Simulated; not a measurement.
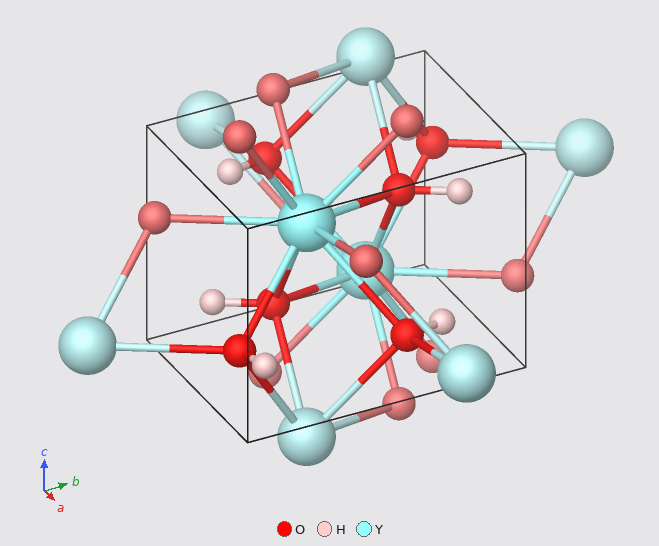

Ball-and-stick drawing of the structure, looking slightly off an axis. The simulation cell is outlined; an atom on or near a face, edge or corner is repeated at each equivalent position. Outside the box, the atoms bonded to those within are drawn, in fainter colours.

```yaml
crystal:
  lattice:
    - [6.22225, 0.00000, 0.00000]
    - [-3.11112, 5.38862, 0.00000]
    - [0.00000, 0.00000, 3.52206]
  atoms:
    - { symbol: O, position: [0.39580, 0.31160, 0.25000] }
    - { symbol: O, position: [0.08420, 0.39580, 0.75000] }
    - { symbol: O, position: [0.68840, 0.08420, 0.25000] }
    - { symbol: O, position: [0.60420, 0.68840, 0.75000] }
    - { symbol: O, position: [0.91580, 0.60420, 0.25000] }
    - { symbol: O, position: [0.31160, 0.91580, 0.75000] }
    - { symbol: H, position: [0.25846, 0.14366, 0.25000] }
    - { symbol: H, position: [0.11480, 0.25846, 0.75000] }
    - { symbol: H, position: [0.85634, 0.11480, 0.25000] }
    - { symbol: H, position: [0.74154, 0.85634, 0.75000] }
    - { symbol: H, position: [0.88520, 0.74154, 0.25000] }
    - { symbol: H, position: [0.14366, 0.88520, 0.75000] }
    - { symbol: Y, position: [0.33333, 0.66667, 0.25000] }
    - { symbol: Y, position: [0.66667, 0.33333, 0.75000] }
```

Computational set-up: DFT, PAW plane waves, r2SCAN, an energy cutoff of 500 eV, a 5×5×7 k-point mesh, Fermi-Dirac smearing of 0.1 eV, no spin polarisation.

Q: What are the atomic charges by Bader's partition?

A: Y +2.31 e; H +0.53 e; O -1.29 e.

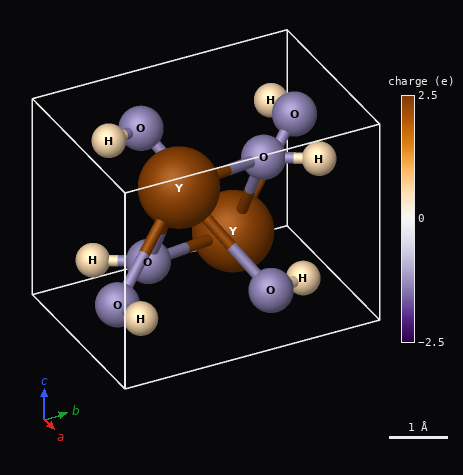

The atoms coloured by those charges.

The structure is a structure as deposited in the Crystallography Open Database; no relaxation was done. It was run through an electronic-structure code as a DFT input.

Run time: the run behind this (14 atoms in its input) took 2.5 min (wall time) on one thread (processor not recorded). The program was a development build.
